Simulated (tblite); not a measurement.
# Single-point calculation of SnGe$_{2}$

The run: single-point calculation of SnGe$_{2}$ (P-3m1, 6 atoms in the cell). Method and program: GFN2-xTB tight binding on a periodic cluster of cells at the zone centre (tblite 0.8.0).

The structure was built on a prototype by a generator. The run did not end well. The geometry comes from this level: r2SCAN (a point of a series of volumes). It belongs to a series of runs on one base structure; here: volume -12%.

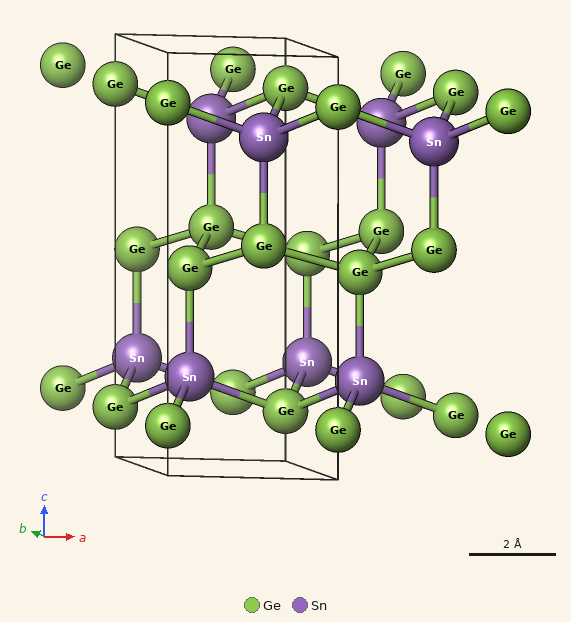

*The input geometry (ball-and-stick view of the cell of the calculation, repeated 2 × 2 × 1, seen slightly off an axis). An atom can appear more than once, as a periodic image.*

Near neighbours in the periodic cell (some may lie outside the picture): Ge has 1 Ge at 2.35 Å and 3 Sn at 2.51 Å; Ge has 3 Ge at 2.45 Å and 1 Sn at 2.55 Å; Sn has 4 Ge at 2.51 to 2.55 Å.

Input file:
```python
import json
from ase import Atoms
from ase.build import make_supercell
from ase.units import Bohr, GPa, Hartree
from tblite.interface import Calculator

atoms = Atoms(['Ge', 'Ge', 'Sn', 'Sn', 'Ge', 'Ge'],
              cell=[[4.06475066, 0.0, 0.0], [-2.03237533, 3.52017733, 0.0], [0.0, 0.0, 9.92563844]],
              scaled_positions=[[0.0, 0.0, 0.88185896], [0.666666667, 0.333333333, 0.53551746], [0.333333333, 0.666666667, 0.208018859], [0.666666667, 0.333333333, 0.791981141], [0.333333333, 0.666666667, 0.46448254], [0.0, 0.0, 0.11814104]],
              pbc=True)
cluster = make_supercell(atoms, [[3, 0, 0], [0, 3, 0], [0, 0, 1]])
calc = Calculator('GFN2-xTB', cluster.numbers, cluster.positions / Bohr, lattice=cluster.cell[:] / Bohr, periodic=cluster.pbc)
calc.set('temperature', 0.02 / Hartree)
calc.set('max-iter', 150)
res = calc.singlepoint()
levels = res.get('orbital-energies') * Hartree
nv = round(res.get('orbital-occupations').sum() / 2)
cells = len(cluster) // len(atoms)
out = {'energy_per_cell': res.get('energy') * Hartree / cells, 'homo': levels[nv - 1], 'lumo': levels[nv],
       'stress': (-res.get('virial') * Hartree / cluster.get_volume() / GPa).tolist(), 'charges': res.get('charges')[:len(atoms)].tolist(), 'electrons': 2 * nv / cells}
json.dump(out, open('results.json', 'w'))
for key, value in out.items():
    print(key, value)
```

Run on 1 thread of Arm Neoverse V1, 24 GiB of memory available, shared host.

Command:
```bash
python run.py
```

Log:
```
------------------------------------------------------------
  cycle        total energy    energy error   density error
------------------------------------------------------------
      1     -99.82029057943  -1.0027586E+02   6.1712059E-01
      2      259.4833832846   3.5930367E+02   1.5245731E+00
      3      22.22194529096  -2.3726144E+02   1.5223504E+00
      4      79.24826265512   5.7026317E+01   2.1035960E+00
      5      43.41110206150  -3.5837161E+01   1.9731162E+00
      6      73.88706633448   3.0475964E+01   2.0069358E+00
      7     -66.01171137560  -1.3989878E+02   9.4979547E-01
      8     -45.13623720364   2.0875474E+01   1.0638948E+00
      9     -98.44253306397  -5.3306296E+01   3.5211884E-01
     10     -101.9519096497  -3.5093766E+00   3.8244165E-01
     11     -102.4506754062  -4.9876576E-01   4.0047686E-01
     12     -102.8489417437  -3.9826634E-01   3.9408379E-01
     13     -102.0154923673   8.3344938E-01   3.4492324E-01
     14     -102.5459971651  -5.3050480E-01   3.1953575E-01
     15     -108.3935301867  -5.8475330E+00   2.4390402E-01
     16     -108.4985560929  -1.0502591E-01   2.4615019E-01
     17     -108.5860629761  -8.7506883E-02   2.3851385E-01
     18     -108.7083818746  -1.2231890E-01   2.2516631E-01
     19     -108.9954496514  -2.8706778E-01   2.6416192E-01
     20     -108.9582442993   3.7205352E-02   2.8047499E-01
     21     -108.8768158143   8.1428485E-02   2.9561202E-01
     22     -108.8354815974   4.1334217E-02   3.0542600E-01
     23     -108.8534872129  -1.8005615E-02   3.0659334E-01
     24     -108.8598710016  -6.3837888E-03   3.0682054E-01
     25     -108.8473566432   1.2514358E-02   3.0684137E-01
     26     -108.8563895466  -9.0329034E-03   3.0751049E-01
     27     -108.8115130041   4.4876542E-02   3.2356369E-01
     28     -108.8244054410  -1.2892437E-02   3.2128869E-01
     29     -108.8292555688  -4.8501277E-03   3.2654128E-01
     30     -108.8063324582   2.2923111E-02   3.3894446E-01
     31     -108.7551556848   5.1176773E-02   3.6491899E-01
     32     -108.7555440596  -3.8837478E-04   3.6390521E-01
     33     -108.7556471154  -1.0305575E-04   3.6392742E-01
     34     -108.7574385935  -1.7914782E-03   3.6350914E-01
     35     -108.7561194715   1.3191221E-03   3.6417939E-01
     36     -108.7447745168   1.1344955E-02   3.7264674E-01
     37     -108.7403777584   4.3967584E-03   3.7817586E-01
     38     -108.7435755177  -3.1977593E-03   3.7720776E-01
     39     -108.7445601466  -9.8462889E-04   3.7770909E-01
     40     -108.7553659160  -1.0805769E-02   3.8003228E-01
     41     -108.7564455031  -1.0795871E-03   3.8408300E-01
     42     -108.7986215951  -4.2176092E-02   3.7516235E-01
     43     -108.8380124476  -3.9390852E-02   3.6707338E-01
     44     -108.9053900022  -6.7377555E-02   3.5318585E-01
     45     -108.9986236008  -9.3233599E-02   3.3515060E-01
     46     -109.0139320807  -1.5308480E-02   3.3314973E-01
     47     -109.0144670542  -5.3497351E-04   3.3263037E-01
     48     -109.0755208604  -6.1053806E-02   3.2042941E-01
     49     -109.0865760883  -1.1055228E-02   3.1521785E-01
     50     -109.1233922941  -3.6816206E-02   3.0631939E-01
     51     -109.2801089615  -1.5671667E-01   2.7508636E-01
     52     -109.2769332100   3.1757515E-03   2.7189033E-01
     53     -109.2598958191   1.7037391E-02   2.7183962E-01
     54     -109.2962762841  -3.6380465E-02   2.6312982E-01
     55     -109.3672523312  -7.0976047E-02   2.3644980E-01
     56     -109.5389105707  -1.7165824E-01   1.2841264E-01
     57     -109.5385257665   3.8480425E-04   1.2109407E-01
     58     -109.5408928296  -2.3670631E-03   1.2024461E-01
     59     -109.5431273801  -2.2345505E-03   1.1429255E-01
     60     -109.5231679630   1.9959417E-02   1.0715613E-01
     61     -109.5149388659   8.2290971E-03   1.0938322E-01
     62     -109.4897297292   2.5209137E-02   1.0902141E-01
     63     -109.5515037051  -6.1773976E-02   4.8021944E-02
     64     -109.5432784482   8.2252569E-03   4.5308039E-02
     65     -109.5437108872  -4.3243897E-04   4.1434830E-02
     66     -109.5523486452  -8.6377581E-03   3.8452953E-02
     67     -109.5896327010  -3.7284056E-02   3.2243139E-02
     68     -109.5910939713  -1.4612703E-03   3.1564536E-02
     69     -109.5909354223   1.5854890E-04   3.2747667E-02
     70     -109.6035253295  -1.2589907E-02   2.7288334E-02
     71     -109.6123202904  -8.7949609E-03   2.3161560E-02
     72     -109.6210684382  -8.7481478E-03   1.9974196E-02
     73     -109.6251179373  -4.0494991E-03   1.8652405E-02
     74     -109.6266211080  -1.5031707E-03   1.8022325E-02
     75     -109.6290209247  -2.3998167E-03   1.7039483E-02
     76     -109.6329732965  -3.9523717E-03   1.6186696E-02
     77     -109.6337752873  -8.0199083E-04   1.6470758E-02
     78     -109.6358538523  -2.0785649E-03   1.5845142E-02
     79     -109.6366209795  -7.6712722E-04   1.5590137E-02
     80     -109.6363784980   2.4248151E-04   1.5722489E-02
     81     -109.6367901712  -4.1167323E-04   1.5629836E-02
     82     -109.6409746336  -4.1844624E-03   1.2980385E-02
     83     -109.6441162512  -3.1416176E-03   1.1364852E-02
     84     -109.6479540526  -3.8378014E-03   9.7467126E-03
     85     -109.6487853442  -8.3129167E-04   9.7037943E-03
     86     -109.6490102318  -2.2488756E-04   9.9019230E-03
     87     -109.6495249073  -5.1467554E-04   1.1074811E-02
     88     -109.6497263838  -2.0147652E-04   1.0849077E-02
     89     -109.6496167685   1.0961531E-04   1.1441661E-02
     90     -109.6496117728   4.9957532E-06   1.1476128E-02
     91     -109.6496107462   1.0265483E-06   1.1479673E-02
     92     -109.6498914940  -2.8074779E-04   1.1723051E-02
     93     -109.6512221027  -1.3306086E-03   1.3320005E-02
     94     -109.6516362909  -4.1418828E-04   1.1570392E-02
     95     -109.6516958304  -5.9539457E-05   1.1085643E-02
     96     -109.6518046947  -1.0886428E-04   1.0629958E-02
     97     -109.6516511496   1.5354503E-04   1.4681271E-02
     98     -109.6513772689   2.7388077E-04   1.6143078E-02
     99     -109.6515099891  -1.3272022E-04   1.4454849E-02
    100     -109.6512908080   2.1918109E-04   1.5593516E-02
    101     -109.6512695841   2.1223916E-05   1.5675009E-02
    102     -109.6512708677  -1.2836067E-06   1.5601351E-02
    103     -109.6512650080   5.8596540E-06   1.5616194E-02
    104     -109.6513296703  -6.4662212E-05   1.5392328E-02
    105     -109.6506187523   7.1091797E-04   1.6168784E-02
    106     -109.6505012876   1.1746473E-04   1.5797623E-02
    107     -109.6502685789   2.3270868E-04   1.6536499E-02
    108     -109.6502835231  -1.4944267E-05   1.6131439E-02
    109     -109.6506790496  -3.9552641E-04   1.4250971E-02
    110     -109.6511776949  -4.9864529E-04   1.3512960E-02
    111     -109.6512034141  -2.5719230E-05   1.4176767E-02
    112     -109.6510763050   1.2710910E-04   1.4472474E-02
    113     -109.6512568864  -1.8058139E-04   1.3744826E-02
    114     -109.6514732385  -2.1635213E-04   1.1356726E-02
    115     -109.6516049542  -1.3171570E-04   1.0671602E-02
    116     -109.6517270578  -1.2210363E-04   1.0891008E-02
    117     -109.6517185308   8.5269903E-06   1.0979650E-02
    118     -109.6517135721   4.9587139E-06   1.1044880E-02
    119     -109.6517199872  -6.4150896E-06   1.0506348E-02
    120     -109.6518980036  -1.7801640E-04   9.2026924E-03
    121     -109.6519494897  -5.1486071E-05   8.9045116E-03
    122     -109.6519514198  -1.9300901E-06   8.9862620E-03
    123     -109.6519744096  -2.2989796E-05   8.7458173E-03
    124     -109.6520250504  -5.0640814E-05   8.1771288E-03
    125     -109.6520410273  -1.5976949E-05   7.4738037E-03
    126     -109.6520513531  -1.0325747E-05   7.4451676E-03
    127     -109.6520548164  -3.4633312E-06   7.4677729E-03
    128     -109.6520604141  -5.5977097E-06   7.1787890E-03
    129     -109.6521028404  -4.2426234E-05   7.1418803E-03
    130     -109.6521487171  -4.5876754E-05   6.3878070E-03
    131     -109.6521445701   4.1470628E-06   6.4022942E-03
    132     -109.6521373956   7.1744098E-06   6.3726402E-03
    133     -109.6521746423  -3.7246667E-05   5.9448894E-03
    134     -109.6521729623   1.6800517E-06   5.8141594E-03
    135     -109.6523349361  -1.6197386E-04   3.8626112E-03
    136     -109.6523831975  -4.8261371E-05   3.7416274E-03
    137     -109.6523926388  -9.4412726E-06   3.7592111E-03
    138     -109.6523873491   5.2896318E-06   3.7504672E-03
    139     -109.6523834290   3.9201495E-06   3.8058773E-03
    140     -109.6523792185   4.2105302E-06   4.0722886E-03
    141     -109.6524171013  -3.7882837E-05   2.7194019E-03
    142     -109.6524172390  -1.3773402E-07   2.7203015E-03
    143     -109.6524163062   9.3277373E-07   2.6674245E-03
    144     -109.6524222893  -5.9830852E-06   2.2518764E-03
    145     -109.6524243484  -2.0590711E-06   2.0126160E-03
    146     -109.6524244615  -1.1307128E-07   1.9718535E-03
    147     -109.6524259376  -1.4761009E-06   1.8446841E-03
    148     -109.6524377716  -1.1834010E-05   1.3327100E-03
    149     -109.6524379693  -1.9770135E-07   1.0810481E-03
    150     -109.6524382468  -2.7746599E-07   1.0804921E-03
------------------------------------------------------------

 total:                                  13.171 sec
tblite.exceptions.TBLiteRuntimeError: SCF not converged in 150 cycles
```

What the run reported:

```csv
quantity,value
outcome,not converged
space group (tolerance 0.01 Å),P-3m1 (164)
wall time,14 s
peak memory,0.12 GiB
```

Diagnosis:

The run did not converge. Its last values aren't those of a finished run.
